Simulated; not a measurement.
Given this structure, coordinates from a relaxation with DFT, BLYP, plane waves (420 eV) with PAW, scalar-relativistic; the starting structure was generated, so it need not be a known form of this composition, written in its standard cell:

```cif
data_structure
_symmetry_space_group_name_H-M 'P 1'
_symmetry_Int_Tables_number 1
_cell_length_a 4.0278
_cell_length_b 4.0278
_cell_length_c 4.0278
_cell_angle_alpha 90.000
_cell_angle_beta 90.000
_cell_angle_gamma 90.000
_cell_volume 65.34
loop_
_atom_site_label
_atom_site_type_symbol
_atom_site_fract_x
_atom_site_fract_y
_atom_site_fract_z
_atom_site_occupancy
C1 C 0.00000 0.00000 0.00000 1
C2 C 0.50000 0.50000 0.50000 1
C3 C 0.25000 0.00000 0.50000 1
C4 C 0.75000 0.00000 0.50000 1
C5 C 0.50000 0.25000 0.00000 1
C6 C 0.50000 0.75000 0.00000 1
C7 C 0.00000 0.50000 0.25000 1
C8 C 0.00000 0.50000 0.75000 1
```

Q: Predict the [110] zone-axis pattern (200 kV, kinematic, B = 0.5 Å²).

A: The spots form a rectangular net whose two shortest vectors correspond to d = 2.85 Å and 2.01 Å, 90.0° apart. They are 1 -1 0 (itself too weak to see) and 0 0 2. The pattern has symmetry 2mm. A glide plane extinguishes reflections such as 1 -1 -1, 1 -1 1, 2 -2 -1; a screw axis and a glide plane both extinguish reflections such as 0 0 1, 0 0 3, 0 0 5; reflections such as 1 -1 0, 2 -2 0, 1 -1 -4 are allowed by the space group alone, but for these atoms absent or too weak to see.

Strongest reflections with d > 0.80 Å, one of each family (|F|² from tabulated Gaussian fits of the electron scattering factors, times a small damping for the curvature of the Ewald sphere):

| hkl | d (Å) | I (strongest = 100) |
| --- | --- | --- |
| 0 0 2 | 2.014 | 100 |
| 1 -1 2 | 1.644 | 59 |
| 0 0 4 | 1.007 | 42 |
| 2 -2 2 | 1.163 | 18 |
| 3 -3 2 | 0.859 | 5 |

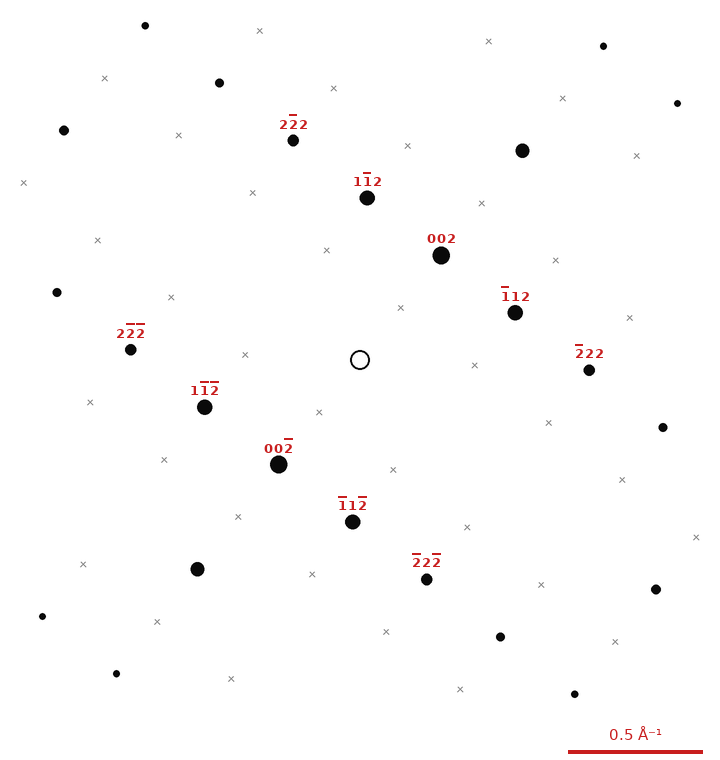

Calculated pattern, seen from the source side with [110] pointing towards the source; crosses mark the places of extinct reflections.

Cost: the BLYP relaxation behind this (8 atoms in its input) took 4.9 s on 4 threads of Arm Neoverse V1, with a peak memory of 0.35 GiB. The command was `dft run input.yaml --threads 4 --pin off --max-ram 8192MiB --backend cpu --events-out ev --progress --plain --runs-dir out`. The host was shared, and the program was a development build.
